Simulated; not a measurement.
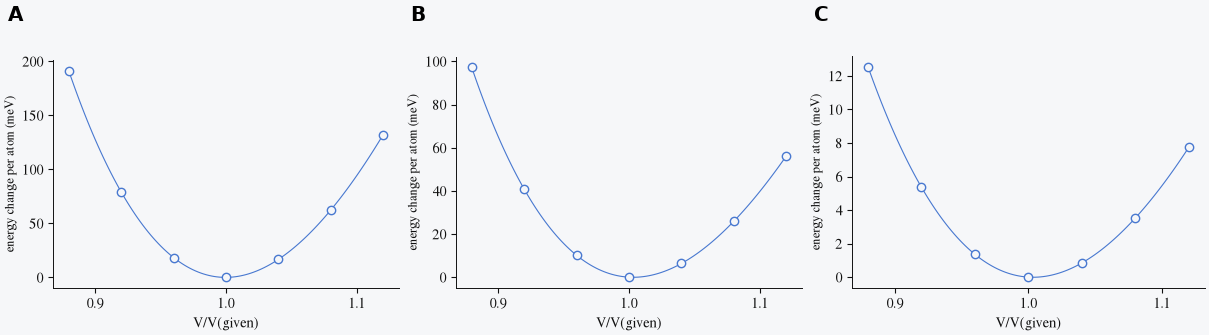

Each panel shows the energy change per atom against V/V(given) for one of these solids: Cs, Im-3m (No. 229), 131.1 Å³/atom; Si, Pm-3m (No. 221), 16.4 Å³/atom; Ta, Fm-3m (No. 225), 19.2 Å³/atom.

Computed with an electronic-structure code: plane-wave DFT, scalar-relativistic PAW made under PBE with cores redone for the functional, no dispersion; the given relaxed cell is scaled uniformly, energy at zero smearing counts from the unscaled cell, pressure at the given Fermi-Dirac smearing is positive in compression. Level: RPBE, no spin polarisation.

> Match the panels to the solids.

A is Ta (energy change per atom from 0 meV to 192 meV, V0 19.15 Å³/atom, B0 183 GPa); B is Si (energy change per atom from 0.00 meV to 97.27 meV, V0 16.47 Å³/atom, B0 98.6 GPa); C is Cs (energy change per atom from 0.00 meV to 12.55 meV, V0 131.5 Å³/atom, B0 1.66 GPa).

Cost: 21 timed runs behind this (RPBE equation of state) took 0.51 to 1.7 s of wall time each (median 0.89 s), on 2 to 4 threads (processor not recorded). The program was a development build.
